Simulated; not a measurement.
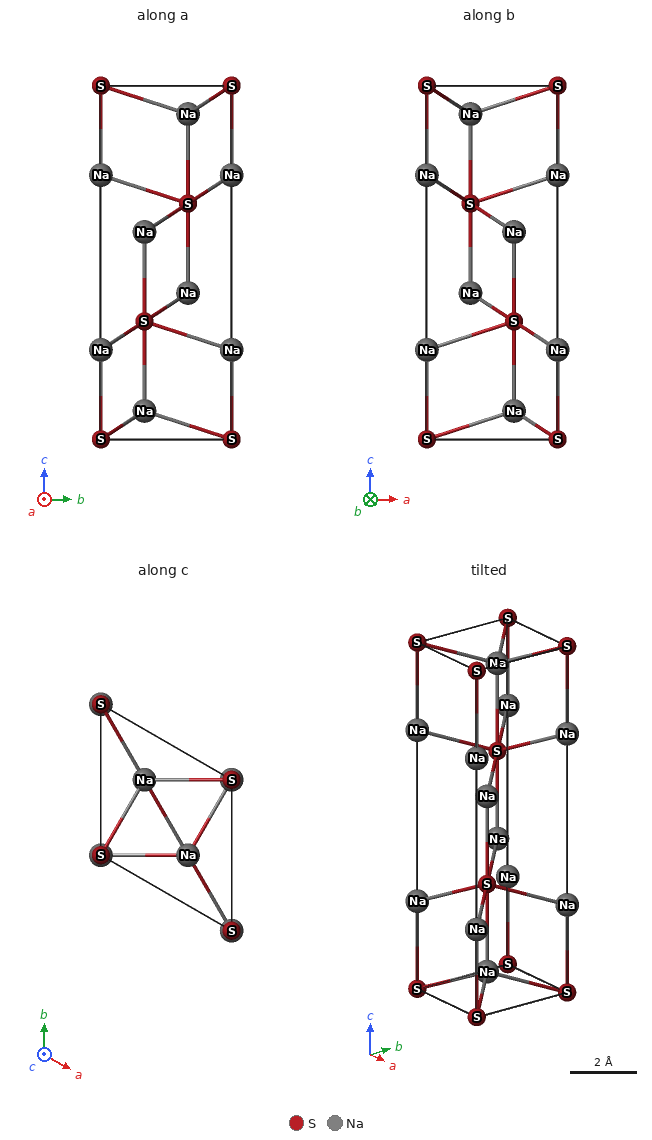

The crystal in a ball-and-stick representation, seen along the a axis, along the b axis, along the c axis and slightly off an axis. Atoms at the boundary of the conventional unit cell (the box) are drawn once for each face, edge or corner they touch.

Lattice parameters: a = 4.604 Å, b = 4.604 Å, c = 10.791 Å, α = 90.00°, β = 90.00°, γ = 120.00°. Put a along x and b in the xy plane.

**Transcribe the picture into a POSCAR file, with free fractional coordinates to two decimals.**

```
S Na
1.0
     4.604    0.000    0.000
    -2.302    3.987    0.000
     0.000    0.000   10.791
S Na
3 6
Direct
  0.00 0.00 0.00
  0.6667 0.3333 0.3333
  0.3333 0.6667 0.6667
  0.3333 0.6667 0.92
  0.3333 0.6667 0.41
  0.00 0.00 0.25
  0.00 0.00 0.75
  0.6667 0.3333 0.59
  0.6667 0.3333 0.08
```

Provenance: a structure type filled with these elements by a generator (whether the compound takes this form wasn't checked). The cell was then strained or its atoms displaced on purpose. An electronic-structure calculation with the program was run on it.

Cost: the r2SCAN single point behind this (3 atoms in its input) needed 8.1 s of wall time on 4 threads (processor not recorded). Launch command: `dft run input.yaml --threads 4 --pin off --max-ram 3686MiB --backend cpu --events-out ev --progress --plain --runs-dir out`. The program was a development build.
